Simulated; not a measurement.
# ZnSnN2: what the fields show

```xyz
12
Lattice="3.1674 0.0000 0.0000 -1.5837 2.7430 0.0000 0.0000 0.0000 15.4495" Properties=species:S:1:pos:R:3 pbc="T T T"
Zn    0.0000    0.0000    0.0000
Zn    1.5837    0.9143    5.1498
Zn    0.0000    1.8287   10.2997
Sn    0.0000    1.8287    2.5750
Sn    0.0000    0.0000    7.7247
Sn    1.5837    0.9143   12.8745
N     0.0000    0.0000    3.8078
N     1.5837    0.9143    8.9576
N     0.0000    1.8287   14.1075
N     1.5837    0.9143    1.3419
N     0.0000    1.8287    6.4919
N     0.0000    0.0000   11.6416
```

Space group R-3m; started from the II-IV-N2 ordering on rocksalt lattice prototype, which need not be the ambient phase; computed pressure about 7 GPa in this cell.

The calculation used DFT, PBE, plane waves, PAW.

Core electrons are frozen (PAW), and the valence fields are smoothed inside the atomic spheres.

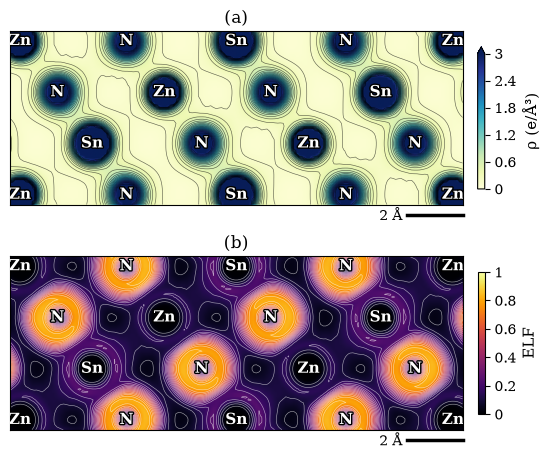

Figure 1. (a) valence charge density (pseudo); (b) ELF on the (110) plane of the conventional cell.

Question: What does the map show?

Answer:
- The plane passes through Zn, Sn and N nuclei.
- Sn–N (2.21 Å): ρ is about 0.56 e/Å³ halfway; the ELF peaks at about 0.80 in the valence shell of N, 0.7 Å from its nucleus, and is about 0.30 at the midpoint.
- Zn–N (2.27 Å): ρ is about 0.35 e/Å³ halfway; the ELF peaks at about 0.80 in the valence shell of N, 0.7 Å from its nucleus, and drops to about 0.15 between the two atoms (no shared electron pair shows on this line).
- Between the atoms the lowest density in this plane is 0.06 e/Å³.

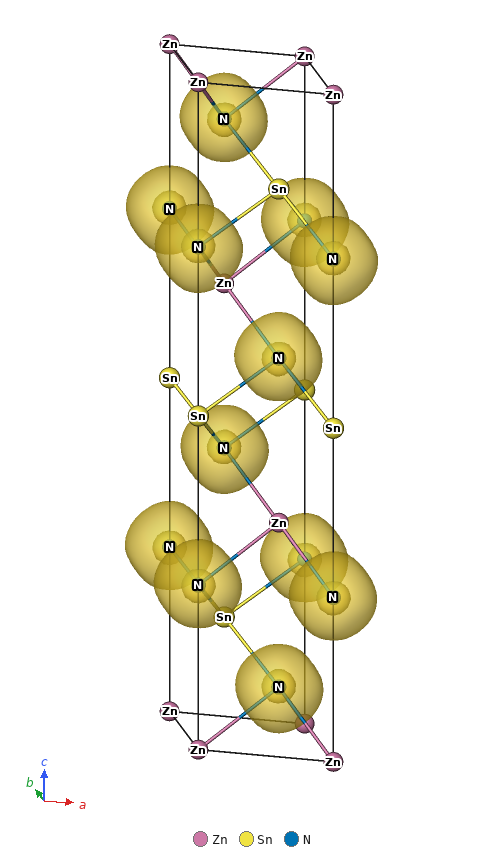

Figure 2. Isosurface of the ELF at 0.6 (yellow), seen slightly off an axis. Core shells and regions of very low density are left out. Sticks mark near contacts.

Question: Identify the bonds, lone pairs and shells in this picture.

Answer: The ELF exceeds this value in six regions wrapped around N (the valence shell of each), counted in one cell of 12 atoms. Any copies at cell faces, edges or corners count once.

Question: Does the calculation make it a metal, or give it a gap?

Answer: It is gapped, with a Kohn–Sham gap of 0.74 eV on the k-point mesh, an upper bound to the gap of this method.

Time and hardware: the PBE band structure behind this (4 atoms in its input) needed 4.1 s of wall time on 2 threads of Arm Neoverse V2, with a peak memory of 0.4 GiB. Launch command: `dft run input.yaml --threads 2 --pin off --max-ram 2211MiB --backend cpu --events-out ev --progress --plain --runs-dir out`. The host was shared, so the time is rough. The program was a development build.
